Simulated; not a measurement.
# CdCl2 (CdCl2 (3R octahedral) bulk): the dielectric function from several functionals, part 2 of 4

Aim: the dielectric function of CdCl2 (CdCl2 (3R octahedral) bulk) in the independent-particle picture, and how it depends on the functional and on the gap. Plan: HSE06 for the gap; optics with PBE on 6×6×6; optics with r2SCAN on 6×6×6; optics with PBE and scissors to the HSE06 gap on 6×6×6; optics with PBE with spin-orbit coupling on 6×6×6.

Plane waves, PAW; no local fields, no excitons. Earlier steps stand in the parts before.

## (3) Optics, PBE

Input file input.yaml:

```yaml
crystal:
  lattice:
    - [1.9160779113, 1.1062480978, 5.8236454018]
    - [-1.9160779113, 1.1062480978, 5.8236454018]
    - [0.0, -2.2124961957, 5.8236454017]
  atoms:
    - { symbol: Cd, position: [0.0, 0.0, 0.0] }
    - { symbol: Cl, position: [0.2511434612, 0.2511434612, 0.2511434612] }
    - { symbol: Cl, position: [0.7488565388, 0.7488565388, 0.7488565388] }
kpoints:
  mp_grid: { grid: [6, 6, 6] }
hamiltonian:
  xc: pbe
scf:
  occupations: { method: fixed }
output:
  optics:
    e_range: [0, 17]
    de: 0.05
    sigma: 0.1
    bands: { spectra_wanted_up_to: 17 }
  write_density: true
  write_potential: true
  elf: true
  volumetric_format: npy
```

On the command line:

```bash
dft run input.yaml --threads 4 --pin off --max-ram 3686MiB --backend cpu --events-out ev --progress --plain --runs-dir out
```

What it wrote:

```text
Warning: RAYON_NUM_THREADS=4 ignored (pool sized by the plan → 4); use --threads N
basis.fft_grid_basis auto: the FFT boxes are laid along the combinations [[1, -1, 0], [0, 1, 0], [0, -1, 1]] of the cell's own vectors, 3.832, 6.230 and 3.832 Å long. The dense box has 27×45×27 points. Along the cell's own vectors, as sized, it would have 45×45×45, 2.78 times as many. Of the 12 symmetry operations that the crystal satisfies within crystal.symmetry.tolerance (time reversal apart; of a slab, those that keep its plane) the dense box along the cell's own vectors carries 12, and the one as laid loses 8 of those. basis.fft_grid_basis: typed keeps the cell's own vectors: state it where this run's energies or levels are differenced outside the engine with another run's, or held beside a run that keeps those vectors. Those combinations have planes normal to reciprocal vector 3, as the cell's own vectors have. Each planar average written beside output.write_density, output.write_potential has a row for each plane of the box: 27. The volumetric files lie along those combinations, not along the cell's own vectors: a cube or XSF file states them, and fields.json those of NumPy files.
Engine: dft, aarch64-unknown-linux-gnu
Pseudopotentials: kind: paw
Pseudopotential: Cd, paw, valence charge 20, recommended cutoff 420 eV (normal), Cd.paw
Pseudopotential: Cl, paw, valence charge 7, recommended cutoff 420 eV (normal), Cl.paw
Functional definition: PBE
  parameter kappa = 0.804
  parameter beta = 0.06672455060314922
  exchange = pbe_x(kappa = kappa, mu = beta*pi^2/3)
  correlation = pbe_c(beta = beta)
Crystal: 3 atoms, lattice volume = 74.065 Å³
Basis set: ecut = 420 eV, 1453 PW (Γ), FFT grids on a1−a2, a2, −a2+a3
Bands: 21, of which v1, the nominal top of the filled ones, is band 17 counted from 1 (16 counted from 0)
Symmetry: 12 space group operations
Space group: R-3m (ITA 166), of the structure as read, at distance tolerance 4.2e-5 Å
k-points: 32 of 216
Non-local potential: Cd, projectors of the file, l = 0: 3, l = 1: 2, l = 2: 2, l = 3: 1
Non-local potential: Cl, projectors of the file, l = 0: 2, l = 1: 2, l = 2: 2
PAW form: soft (Blöchl's): semilocal exchange-correlation on the pseudo side does not see the compensation charge
PAW one-centre angular grid: Cd, 590 points (default); XC on 64 Gauss nodes
PAW one-centre angular grid: Cl, 110 points (default); XC on 64 Gauss nodes
Initial density: superposition of atomic densities (neutral atoms: chi_scale 0, normalization atom), corrected by the library's trained network
Initial wavefunctions: pseudopotential atomic-orbital guess
Functional: x = pbe(κ = 0.804, μ = 0.2195149727645171), c = pbe(β = 0.06672455060314922)
SCF iter   1: F=—  HF=-10416.708654 eV  |F-HF|=—  |Δ(HF+E_count)|=         —  Δρ=3.77e-4  dr2=3.76e-5  ethr=1.77e-3  ⟨swp⟩=5.0  Hψ=2622  notcnv=0  defer=64
preconditioner: auto → Resta (q_TF=auto, 2.396 Å⁻¹)  ε∞=4.0  [insulator: Δε(μ)=3.522 eV  Ē_g=12.767 eV  n_scr=22 (ndim 8)  ℏωp=22.0 eV  f_vac=0.126  ε∞_Penn≈4.0]
SCF iter   2: F=—  HF=-10416.709395 eV  |F-HF|=—  |Δ(HF+E_count)|=   7.42e-4  Δρ=2.53e-4  dr2=2.10e-5  ethr=1.11e-7  ⟨swp⟩=3.0  Hψ=1805  notcnv=0  defer=64
SCF iter   3: F=—  HF=-10416.709418 eV  |F-HF|=—  |Δ(HF+E_count)|=   2.23e-5  Δρ=1.15e-4  dr2=3.70e-6  ethr=6.19e-8  ⟨swp⟩=2.1  Hψ=874  notcnv=0  defer=62
SCF iter   4: F=—  HF=-10416.709423 eV  |F-HF|=—  |Δ(HF+E_count)|=   4.96e-6  Δρ=1.22e-5  dr2=1.07e-7  ethr=1.09e-8  ⟨swp⟩=2.0  Hψ=1088  notcnv=0  defer=8
SCF iter   5: F=—  HF=-10416.709439 eV  |F-HF|=—  |Δ(HF+E_count)|=   1.61e-5  Δρ=5.01e-6  dr2=1.41e-8  ethr=3.13e-10  ⟨swp⟩=2.0  Hψ=870  notcnv=0  defer=1
SCF iter   6: F=—  HF=-10416.709439 eV  |F-HF|=—  |Δ(HF+E_count)|=   7.14e-9  Δρ=1.84e-6  dr2=2.73e-9  ethr=4.14e-11  ⟨swp⟩=2.0  Hψ=1136  notcnv=0  defer=1
SCF iter   7: F=—  HF=-10416.709439 eV  |F-HF|=—  |Δ(HF+E_count)|=   1.17e-9  Δρ=4.76e-7  dr2=1.74e-10  ethr=8.04e-12  ⟨swp⟩=2.0  Hψ=997  notcnv=0  defer=1
SCF iter   8: F=-10416.709439 eV  HF=-10416.709439 eV  |F-HF|=1.82e-12  |Δ(HF+E_count)|=  1.04e-10  Δρ=9.09e-8  dr2=5.67e-12  ethr=1.00e-12  ⟨swp⟩=3.8  Hψ=2744  notcnv=0
SCF 1 converged in 8 iterations: F = -10416.709439 eV  dr2 = 5.67e-12
NSCF: frozen V_eff on 32 k-points
Optics k sum: 0 of 32 k-points
[...]
NSCF: frozen V_eff on 1 k-points
NSCF: frozen V_eff on 1 k-points
NSCF: frozen V_eff on 1 k-points
output.optics: what the bands over the 44 summed would add to eps1, eps2 and the energy-loss function is held between a lower and an upper bound (8 Lanczos steps). eps1, eps2 and their loss function (loss_summed_bands) are given on every row as the summed bands alone make them. Along an axis, on a row where the two bounds hold the loss function to about 1 % of the greater of itself and 0.5 % of |1/eps|, its cell (loss_completed) is given, with the completed eps1 and eps2 that it is formed of (a cell that is left empty reads nan in the table and null in the record). The two bounds hold it so along every axis on all 341 rows up to 17.000 eV. The run works to bound the rows up to 17.000 eV and no higher ones: a peak of the loss function over that energy may be left empty with no warning. To have the run work for it, set output.optics.bands.spectra_wanted_up_to to a higher energy. perfect_screening_sum, loss_f_sum_n_eff and, beside carriers, perfect_screening_limit are those of loss_summed_bands: over the bounded function the two sums would run over rows that are not all bounded, and lack what the bands left out lay past the top of the energy grid. Bounded is said of the bands left out alone, which are those that the basis at basis.ecutwfc holds: it says nothing of that cutoff, of the k-point mesh, of what the sum inside its cells errs by (eps2_relative_error), of the factors of all_electron_strengths, nor of how far the SCF is converged. The bands left out are taken at the k-points, and what their mean over the points' cells stands off that by is in neither bound: the run's estimate of it, which the test of a row counts in, is 0.06 % of |eps| at the most among the values given; where the mean stood off by over 0.5 % the points' spread read 0.1 to 3 times that
SCF converged after 8 iterations
Free energy (F): -10416.709439 eV
Harris-Foulkes:  -10416.709439 eV  (|F-HF|=1.82e-12)
Internal energy: -10416.709439 eV  (E = F + TS)
E sigma→0 (E₀):  -10416.709439 eV
Fermi energy:    4.012626 eV
--- Per-component energies (eV) ---
  E_band       = -564.334224
  E_kinetic    = 827.143442
  E_local      = -5002.489754  (includes V_loc(G=0)·N_el)
  E_nonlocal   = 92.556522
  E_hartree    = 2259.974506
  E_xc         = -390.301878
  E_vxc        = -464.768015  (∫ρ·V_xc dr)
  E_paw        = -5403.657648  (= ΣΔE_a)
  E_vpaw       = -536.725607  (= ΣTr[D̂ρ^β])
  E_aug_tail   = 0.000194  (compensation charges beyond the density's cutoff)
  E_ewald      = -2799.934822
  E_smearing   = -0.000000  (= −TS)
  E_closure    = 0.000000  (closes the sum)
  Σ components = -10416.709439   (vs F -10416.709439, Δ=0.00e0)
--- Band table (eV; the first three rows and the last of 32) ---
  k-point 0: bands = ["-96.1468", "-57.2345", "-57.2323", "-57.2323", "-9.8036", "-9.0569", "-2.5513", "-2.5513", "-2.3838", "-2.1158", "-2.1158", "0.9578", "3.3510", "3.3510", "3.7846", "3.8056", "3.8056", "7.5341", "10.1873", "13.0540", "13.0540"]
  k-point 1: bands = ["-96.1467", "-57.2345", "-57.2327", "-57.2324", "-9.6807", "-9.0685", "-2.5015", "-2.4676", "-2.3030", "-2.1413", "-2.1165", "1.0065", "2.6439", "3.1601", "3.1821", "3.7525", "3.8121", "8.3605", "11.0022", "12.1562", "13.4653"]
  k-point 2: bands = ["-96.1467", "-57.2344", "-57.2334", "-57.2326", "-9.4085", "-9.0991", "-2.4472", "-2.3732", "-2.1753", "-2.0849", "-2.0574", "0.9503", "1.7919", "2.4155", "2.7487", "3.5912", "3.6917", "9.0787", "11.3560", "12.9967", "14.0083"]
  k-point 31: bands = ["-96.1468", "-57.2345", "-57.2323", "-57.2323", "-9.6345", "-9.2646", "-2.5477", "-2.5477", "-2.3240", "-2.1153", "-2.1153", "1.5416", "2.6452", "3.2243", "3.2243", "3.9228", "3.9228", "8.6399", "10.2586", "13.3609", "13.3609"]
```

It took 19 s on 4 threads of Arm Neoverse V1, shared host; peak memory 0.8 GiB.

optics.tsv begins:

```
# eps_inf(xx yy zz) = 3.984882 3.984882 3.801388
# eps_inf_bands = all
# eps_inf_summed_bands(xx yy zz) = 3.887991 3.887991 3.703768
# eps_inf_completed(xx yy zz) = 3.984882 3.984882 3.801388
# eps2_relative_error = 0.0011
# eps_inf_relative_error = 0.0038
# f_sum_n_eff(xx yy zz) = 17.188705 17.188705 17.152659 of n_electrons = 34.000000
# n_bands = 44
# n_bands_set_by = photon_energy
# valid_up_to_ev = 25.397117
# least_direct_gap_ev = 3.728478e0 at k(fractional) = 0.000000 0.000000 0.000000, k_point = 0, channel = 0, bands = 16 17 (counted from 0)
```

The dielectric function from optics.tsv (yy equals xx), one row in 6 (narrow peaks fall between the rows):

```
E (eV)  ε₂ xx  ε₂ zz  ε₁ xx  ε₁ zz
  3.55   0.00   0.00   4.83   4.71
  3.85   0.02   0.41   5.17   5.17
  4.15   0.20   0.79   5.74   5.16
  4.45   0.85   1.03   5.98   5.19
  4.75   1.26   1.32   6.11   5.31
  5.05   1.73   1.64   6.15   5.01
  5.35   2.13   1.28   6.41   5.50
  5.65   2.69   2.64   6.45   6.88
  5.95   2.79   5.03   6.77   4.16
  6.25   6.44   2.92   8.02   3.45
  6.55   6.31   2.29   3.62   4.50
  6.85   5.68   3.56   4.18   4.57
  7.15   6.45   3.88   3.40   4.30
  7.45   6.87   4.94   2.26   4.25
  7.75   5.94   4.12  -0.99   0.84
  8.05   3.38   3.08  -0.38   2.90
  8.35   2.63   3.82   0.64   2.51
  8.65   2.43   2.52   1.51   2.94
  8.95   2.51   4.09   2.06   4.13
  9.25   2.83   4.85   2.59   3.33
  9.55   4.87   6.40   2.85   2.77
  9.85   4.66   6.40   0.46   0.21
 10.15   3.69   5.67   0.61  -0.98
 10.45   3.44   3.05   1.35  -1.34
 10.75   4.24   2.78   0.38  -0.74
 11.05   4.25   2.16   0.25  -0.26
 11.35   3.76   2.38  -1.15   0.63
 11.65   2.51   2.28  -1.11   0.10
 11.95   2.42   2.59  -0.31   0.65
 12.25   2.53   3.13  -0.53   0.23
 12.55   1.95   2.59  -0.29  -0.21
 12.85   2.24   2.43  -0.26   0.04
 13.15   1.84   1.93  -0.36  -0.05
 13.45   1.95   2.33  -0.23   0.04
 13.75   1.68   2.30  -0.42  -0.34
 14.05   1.49   1.96  -0.27  -0.51
 14.35   1.47   1.71  -0.11  -0.50
 14.65   1.49   1.46  -0.09  -0.39
 14.95   1.41   1.35  -0.03  -0.13
 15.25   1.53   1.52  -0.11  -0.19
 15.55   1.57   1.59  -0.19  -0.12
 15.85   1.44   1.42  -0.38  -0.58
 16.15   1.14   1.13  -0.43  -0.39
 16.45   0.98   0.98  -0.31  -0.31
 16.75   0.99   0.97  -0.17  -0.25
```

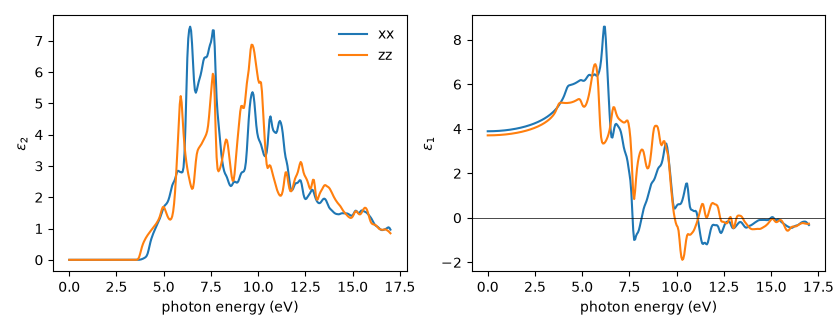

Imaginary (left) and real part (right) of the dielectric function.

Tallest peaks of ε₂ (mean of the periodic axes): 5.8 at 6.40 eV, 6.9 at 7.60 eV, 5.9 at 9.70 eV.

[end of part 2 of 4]
